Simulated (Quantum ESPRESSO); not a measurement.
System: CsCl-type TaN, space group Pm-3m, 2 atoms in the cell.

```cif
data_structure
_symmetry_space_group_name_H-M 'Pm-3m'
_symmetry_Int_Tables_number 221
_cell_length_a 2.7323
_cell_length_b 2.7323
_cell_length_c 2.7323
_cell_angle_alpha 90.000
_cell_angle_beta 90.000
_cell_angle_gamma 90.000
_cell_volume 20.40
loop_
_atom_site_label
_atom_site_type_symbol
_atom_site_symmetry_multiplicity
_atom_site_Wyckoff_symbol
_atom_site_fract_x
_atom_site_fract_y
_atom_site_fract_z
_atom_site_occupancy
Ta1 Ta 1 a 0.00000 0.00000 0.00000 1
N1 N 1 b 0.50000 0.50000 0.50000 1
```

Level of theory: PBEsol, GBRV 1.5 PBEsol, no spin polarisation, no spin-orbit coupling, 8×8×8 k mesh, 762 eV cutoff, Fermi-Dirac smearing of 0.05 eV; code Quantum ESPRESSO 7.5.

Predict the main features of the band structure. The path is Γ–X–M–Γ–R–X|M–R.

A metal: 2 bands cross the Fermi level along this path. Bands cross the Fermi level on Γ–X, M–Γ, Γ–R, R–X and M–R, and not on X–M. At M the nearest levels lie 1.94 eV below and 0.86 eV above the Fermi level.

Spin-orbit coupling is left out, which matters for Ta. The k mesh is thin for a metal, so its Fermi level is uncertain by some hundredths of an eV. The usual form of TaN is the ε phase (P-62m). The cell was built from a pattern and not relaxed, so its bond lengths can be off. Bands are joined in order of energy, so crossings between the computed points show as kinks or gaps.

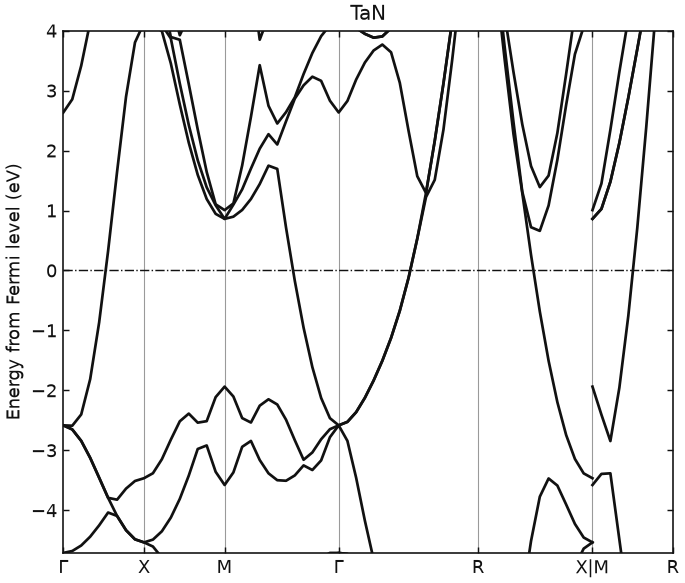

Band structure. Energies are counted from the Fermi level.

Time and hardware: a run of the Quantum ESPRESSO calculation behind this (2 atoms in its input) took 2.6 min (wall time) on one thread of Arm Neoverse V1. The host was shared, so the time is rough.
